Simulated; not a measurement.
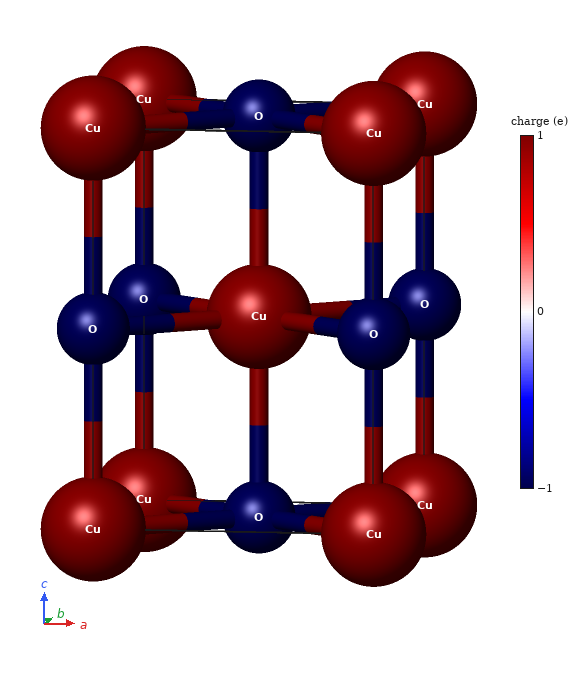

An orthographic ball-and-stick view of the structure, slightly off an axis. The frame is the simulation cell; atoms at its boundary are shown with their periodic copies. The atoms of this CuO cell are coloured by their Bader charge.

Theory: DFT, PAW plane waves, PBE+U. Numerical settings: a basis cut at 420 eV, 7×7×5 k-mesh, Fermi-Dirac smearing of 0.086 eV, U_eff = 6.27 eV on Cu d, collinear spins. The state is ferromagnetic.

**Which atoms are positive and which negative?**

Most positive: Cu; most negative: O. Charges: about Cu +1.0 e; O -1.0 e.

About the cell: it is a generated cell, made by putting these elements into a known structure type (the compound may or may not exist in this form), and it is unrelaxed. The program was used for an electronic-structure calculation on it.

At this level of theory the cell isn't at rest (stretched, at -4 GPa), so its distances can differ from those at equilibrium, the more so the softer the solid, and its magnetic state may change on relaxation.

The run behind this (4 atoms in its input) needed 23 s on one thread (processor not recorded). The program was a development build.
